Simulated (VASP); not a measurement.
# Geometry relaxation, with input and output: TiO (part 3 of 4)

Continued. System: TiO (P4/mmm, 2 atoms in the cell). Method: Kohn-Sham DFT of a periodic cell, PBE, VASP PAW PBE potentials, recommended, no spin polarisation (VASP 6.6.1); cutoff 600 eV, 9×9×7 k-mesh, fermi-dirac of 0.05 eV. The structure was built on a prototype by a generator; it need not be a known phase. It belongs to a series of runs on one base structure; here: pressure_gpa = 30.

Geometry of the input (Å; fractional positions):
```
3.0094  0.0000  0.0000
0.0000  3.0094  0.0000
0.0000  0.0000  3.6804
Ti 0.0000  0.0000  0.0000
O  0.0000  0.0000  0.5000
```

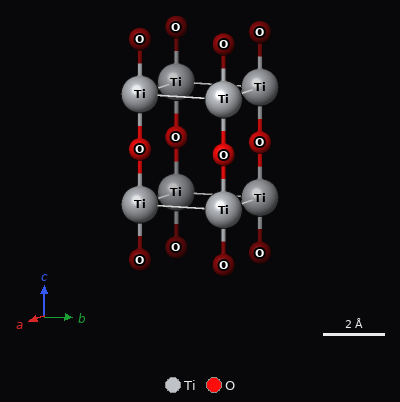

The structure as given in the input (ball-and-stick view of the cell of the calculation, seen slightly off an axis; neighbours outside the cell are drawn fainter).

Parts of OUTCAR, continued
```
  Cartesian coordinates                     Fractional coordinates (reciprocal lattice)
     0.036921473  0.000000000  0.000000000     0.111111111  0.000000000  0.000000000
     0.000000000  0.036921473  0.000000000     0.000000000  0.111111111  0.000000000
     0.000000000  0.000000000  0.038815446     0.000000000  0.000000000  0.142857143

  Length of vectors
     0.036921473  0.036921473  0.038815446

  Shift w.r.t. Gamma in fractional coordinates (k-lattice)
     0.000000000  0.000000000  0.000000000

 Subroutine IBZKPT returns following result:
 ===========================================

 Found     60 irreducible k-points:

 Following reciprocal coordinates:
            Coordinates               Weight
  0.000000  0.000000  0.000000      1.000000
  0.111111  0.000000  0.000000      4.000000
  0.222222  0.000000  0.000000      4.000000
  0.333333  0.000000  0.000000      4.000000
  0.444444  0.000000  0.000000      4.000000
  0.111111  0.111111  0.000000      4.000000
  0.222222  0.111111  0.000000      8.000000
  0.333333  0.111111  0.000000      8.000000
  0.444444  0.111111  0.000000      8.000000
  0.222222  0.222222  0.000000      4.000000
  0.333333  0.222222  0.000000      8.000000
  0.444444  0.222222  0.000000      8.000000
  0.333333  0.333333  0.000000      4.000000
  0.444444  0.333333  0.000000      8.000000
  0.444444  0.444444  0.000000      4.000000
  0.000000  0.000000  0.142857      2.000000
  0.111111  0.000000  0.142857      8.000000
  0.222222  0.000000  0.142857      8.000000
  0.333333  0.000000  0.142857      8.000000
  0.444444  0.000000  0.142857      8.000000
  0.111111  0.111111  0.142857      8.000000
  0.222222  0.111111  0.142857     16.000000
  0.333333  0.111111  0.142857     16.000000
  0.444444  0.111111  0.142857     16.000000
 [... further k-points ...]
   k-points           NKPTS =     60   k-points in BZ     NKDIM =     60   number of bands    NBANDS=     13
   number of dos      NEDOS =    301   number of ions     NIONS =      2
   total plane-waves  NPLWV =  17280
   dimension x,y,z NGX =    24 NGY =   24 NGZ =   30
   dimension x,y,z NGXF=    48 NGYF=   48 NGZF=   60
   ions per type =               1   1
   NGX,Y,Z   is equivalent  to a cutoff of  13.26, 13.26, 13.55 a.u.
   NGXF,Y,Z  is equivalent  to a cutoff of  26.52, 26.52, 27.10 a.u.
 SYSTEM =  TiO
   PREC   = accura    normal or accurate (medium, high low for compatibility)
   ISTART =      0    job   : 0-new  1-cont  2-samecut
   ICHARG =      2    charge: 1-file 2-atom 10-const
   ISPIN  =      1    spin polarized calculation?
   LNONCOLLINEAR =      F non collinear calculations
   LSORBIT =      F    spin-orbit coupling
   LASPH  =      T    aspherical Exc in radial PAW
   ENCUT  =  600.0 eV  44.10 Ry    6.64 a.u.   6.01  6.01  7.35*2*pi/ulx,y,z
   NELM   =     60;   NELMIN=  2; NELMDL= -5     # of ELM steps
   EDIFF  = 0.1E-05   stopping-criterion for ELM
   LREAL  =      F    real-space projection
   EDIFFG = -.1E-01   stopping-criterion for IOM
   NSW    =     60    number of steps for IOM
   IBRION =      2    ionic relax: 0-MD 1-quasi-New 2-CG
   NFREE  =      1    steps in history (QN), initial steepest desc. (CG)
   ISIF   =      3    stress and relaxation
   ISYM   =      2    0-nonsym 1-usesym 2-fastsym
   POTIM  = 0.5000    time-step for ionic-motion
   TEBEG  =    0.0;   TEEND  =   0.0 temperature during run
   PSTRESS=  300.0 pullay stress
   NELECT =      18.0000    total number of electrons
   NUPDOWN=      -1.0000    fix difference up-down
   EMIN   =  10.00;   EMAX   =-10.00  energy-range for DOS
   EFERMI =   0.00;   METHOD = LEGACY
   ISMEAR =    -1;   SIGMA  =   0.05  broadening in eV -4-tet -1-fermi 0-gaus
   EFERMI_NEDOS =   21; number of points for ismear=-14 and -15
   IALGO  =     68    algorithm
   IMIX   =      4    mixing-type and parameters
     AMIX     =   0.40;   BMIX     =  1.00
     AMIX_MAG =   1.60;   BMIX_MAG =  1.00
  volume/ion in A,a.u.               =      16.67       112.47
  Fermi-wavevector in a.u.,A,eV,Ry     =   1.333156  2.519299 24.181692  1.777304
  Thomas-Fermi vector in A             =   2.462036
   LORBIT       =      0    0 simple, 1 ext, 2 COOP (PROOUT), +10 PAW based schemes
   GGA     = PE    functional components
   LHFCALC =     F    Hartree Fock is set to
   AEXX    =    0.0000 exact exchange contribution
   IVDW    =     0    specifies the selected vdW correction
   LEPSILON=     F    determine dielectric tensor
   LRPA    =     F    only Hartree local field effects (RPA)
 conjugate gradient relaxation of ions
 non-spin polarized calculation
 RMM-DIIS sequential band-by-band and
  energy-cutoff  :      600.00
  volume of cell :       33.33
 maximum number of plane-waves:      1128
   NGX = 13   NGY = 13   NGZ = 15

--------------------------------------- Ionic step        1  -------------------------------------------

 number of electron      17.9999994 magnetization

 Free energy of the ion-electron system (eV)
  ---------------------------------------------------
  ext. energy  EPLUGINS =         0.00000000
  ---------------------------------------------------
  free energy    TOTEN  =       -15.79220376 eV

  energy without entropy =      -15.77865420  energy(sigma->0) =      -15.78542898

 E-fermi :   3.7854     XC(G=0):  -9.7811     alpha+bet :-10.6745

 val. band max:        3.7527843897   @ k =   0.2222   0.2222   0.0000
 cond. band min:       3.7956548404   @ k =   0.3333   0.2222   0.1429
 fundamental gap:      0.0428704507
 Fermi energy:         3.7854315447

 k-point     1 :       0.0000    0.0000    0.0000
  band No.  band energies     occupation
      1     -53.3724      2.00000
      2     -29.6583      2.00000
      3     -29.4980      2.00000
      4     -29.4980      2.00000
      5     -14.5115      2.00000
      6       1.0902      2.00000
      7       1.0933      2.00000
      8       1.9633      2.00000
      9       1.9633      2.00000
     10       3.2304      1.99997
     11       5.7712      0.00000
     12       5.7712      0.00000
     13       6.1663      0.00000

 k-point     2 :       0.1111    0.0000    0.0000
  band No.  band energies     occupation
      1     -53.3694      2.00000
      2     -29.6555      2.00000
      3     -29.5268      2.00000
      4     -29.4956      2.00000
      5     -14.4804      2.00000
      6       0.9163      2.00000
      7       1.1213      2.00000
      8       1.9845      2.00000
      9       2.1097      2.00000
     10       3.4355      1.99818
     11       5.5858      0.00000
     12       5.7857      0.00000
     13       6.0424      0.00000

 k-point     3 :       0.2222    0.0000    0.0000
  band No.  band energies     occupation
      1     -53.3617      2.00000
      2     -29.6482      2.00000
      3     -29.5991      2.00000
      4     -29.4896      2.00000
      5     -14.4005      2.00000
      6       0.4719      2.00000
      7       1.1979      2.00000
      8       2.0399      2.00000
      9       2.4905      2.00000
     10       4.0749      0.00610
     11       5.1438      0.00000
     12       5.7419      0.00000
     13       5.8225      0.00000

 k-point     4 :       0.3333    0.0000    0.0000
  band No.  band energies     occupation
      1     -53.3530      2.00000
      2     -29.6806      2.00000
      3     -29.6400      2.00000
      4     -29.4827      2.00000
      5     -14.3074      2.00000
      6      -0.0068      2.00000
      7       1.2986      2.00000
      8       2.1061      2.00000
      9       2.8826      2.00000
     10       4.6735      0.00000
     11       5.3013      0.00000
     12       5.4215      0.00000
     13       5.8648      0.00000

 k-point     5 :       0.4444    0.0000    0.0000
  band No.  band energies     occupation
      1     -53.3473      2.00000
      2     -29.7333      2.00000
      3     -29.6346      2.00000
      4     -29.4782      2.00000
      5     -14.2453      2.00000
      6      -0.3036      2.00000
      7       1.3748      2.00000
      8       2.1513      2.00000
      9       3.1185      2.00000
     10       4.3763      0.00001
     11       5.2221      0.00000
     12       5.8926      0.00000
     13       6.9196      0.00000

 [... the levels of 18 k-points are left out ...]

 k-point    24 :       0.4444    0.1111    0.1429
  band No.  band energies     occupation
      1     -53.3437      2.00000
      2     -29.7286      2.00000
      3     -29.6598      2.00000
      4     -29.5050      2.00000
      5     -14.0201      2.00000
      6      -0.4213      2.00000
      7       0.6100      2.00000
      8       1.5944      2.00000
      9       3.5646      1.97613
     10       4.5109      0.00000
     11       5.0396      0.00000
     12       6.1649      0.00000
     13       7.3286      0.00000

 [... further k-points ...]

------------------------ aborting loop because EDIFF is reached ----------------------------------------

  FORCE on cell =-STRESS in cart. coord.  units (eV):
  Direction    XX          YY          ZZ          XY          YZ          ZX
  --------------------------------------------------------------------------------------
  -------------------------------------------------------------------------------------
  Total       -0.0045260     -0.0045260      0.1706180      0.0000000     -0.0000000     -0.0000000
  in kB       -0.2175546     -0.2175546      8.2012691      0.0000000     -0.0000000     -0.0000000
  external PRESSURE =    -297.4112800 kB  Pullay stress =     300.0000000 kB

 VOLUME and BASIS-vectors are now :
 -----------------------------------------------------------------------------
  energy-cutoff  :      600.00
  volume of cell :       33.33
      direct lattice vectors                 reciprocal lattice vectors
     3.009390000  0.000000000  0.000000000     0.332293255  0.000000000  0.000000000
     0.000000000  3.009390000  0.000000000     0.000000000  0.332293255  0.000000000
     0.000000000  0.000000000  3.680420000     0.000000000  0.000000000  0.271708120

 POSITION                                       TOTAL-FORCE (eV/Angst)
 -----------------------------------------------------------------------------------
      0.00000      0.00000      0.00000         0.000000      0.000000      0.000000
      0.00000      0.00000      1.84021         0.000000      0.000000      0.000000
 -----------------------------------------------------------------------------------
    total drift:                                0.000000     -0.000000     -0.000000

  FREE ENERGIE OF THE ION-ELECTRON SYSTEM (eV)
  ---------------------------------------------------
  free  energy   TOTEN  =       -15.7922037616 eV

  energy  without entropy=      -15.7786541953  energy(sigma->0) =      -15.78542898

  enthalpy is  TOTEN    =        -9.5510482886 eV   P V=        6.2411554731

--------------------------------------- Ionic step        2  -------------------------------------------

 number of electron      17.9999997 magnetization

------------------------ aborting loop because EDIFF is reached ----------------------------------------

  FORCE on cell =-STRESS in cart. coord.  units (eV):
  Direction    XX          YY          ZZ          XY          YZ          ZX
  --------------------------------------------------------------------------------------
  -------------------------------------------------------------------------------------
  Total        5.3401708      5.3401708     47.2300945      0.0000000     -0.0000000      0.0000000
  in kB      416.8720670    416.8720670   3686.9433615      0.0000000     -0.0000000      0.0000000
  external PRESSURE =    1206.8958318 kB  Pullay stress =     300.0000000 kB

 VOLUME and BASIS-vectors are now :
 -----------------------------------------------------------------------------
  energy-cutoff  :      600.00
  volume of cell :       20.52
      direct lattice vectors                 reciprocal lattice vectors
     2.556012983  0.000000000 -0.000000000     0.391234319  0.000000000  0.000000000
     0.000000000  2.556012983 -0.000000000     0.000000000  0.391234319  0.000000000
    -0.000000000 -0.000000000  3.141498234     0.000000000  0.000000000  0.318319453

 POSITION                                       TOTAL-FORCE (eV/Angst)
 -----------------------------------------------------------------------------------
      0.00000      0.00000      0.00000         0.000000      0.000000      0.000000
     -0.00000     -0.00000      1.57075        -0.000000     -0.000000      0.000000
 -----------------------------------------------------------------------------------
    total drift:                                0.000000     -0.000000     -0.000000

  FREE ENERGIE OF THE ION-ELECTRON SYSTEM (eV)
  ---------------------------------------------------
  free  energy   TOTEN  =       -11.7697139977 eV

  energy  without entropy=      -11.7612771770  energy(sigma->0) =      -11.76549559

  enthalpy is  TOTEN    =        -7.9266855160 eV   P V=        3.8430284817

--------------------------------------- Ionic step        3  -------------------------------------------

 number of electron      18.0000004 magnetization

------------------------ aborting loop EDIFF was not reached (unconverged)  ----------------------------

  FORCE on cell =-STRESS in cart. coord.  units (eV):
  Direction    XX          YY          ZZ          XY          YZ          ZX
  --------------------------------------------------------------------------------------
  -------------------------------------------------------------------------------------
  Total        1.3025800      1.3025800     11.5824787      0.0000000      0.0000000      0.0000000
  in kB       73.3704019     73.3704019    652.4060943      0.0000000      0.0000000      0.0000000
  external PRESSURE =     -33.6177006 kB  Pullay stress =     300.0000000 kB

 VOLUME and BASIS-vectors are now :
 -----------------------------------------------------------------------------
  energy-cutoff  :      600.00
  volume of cell :       28.44
      direct lattice vectors                 reciprocal lattice vectors
     2.853006166  0.000000000 -0.000000000     0.350507479  0.000000000  0.000000000
     0.000000000  2.853006166 -0.000000000     0.000000000  0.350507479  0.000000000
    -0.000000000 -0.000000000  3.494529121     0.000000000  0.000000000  0.286161587

 POSITION                                       TOTAL-FORCE (eV/Angst)
 -----------------------------------------------------------------------------------
      0.00000      0.00000      0.00000         0.000000      0.000000      0.000000
     -0.00000     -0.00000      1.74726        -0.000000     -0.000000      0.000000
 -----------------------------------------------------------------------------------
    total drift:                               -0.000000      0.000000      0.000000

  FREE ENERGIE OF THE ION-ELECTRON SYSTEM (eV)
  ---------------------------------------------------
  free  energy   TOTEN  =       -15.4398451074 eV

  energy  without entropy=      -15.4254982978  energy(sigma->0) =      -15.43267170

  enthalpy is  TOTEN    =       -10.1138010254 eV   P V=        5.3260440820

[... ionic steps 4 to 8 ...]

--------------------------------------- Ionic step        9  -------------------------------------------

 number of electron      18.0000005 magnetization
```

Run time: the PBE cell relaxation behind this (2 atoms in its input) needed 3.6 min on one MPI rank of Intel Xeon Platinum 8488C (Sapphire Rapids). Command: `mpirun -np 1 vasp_std > vasp.out`. The host was shared, so the time is rough.
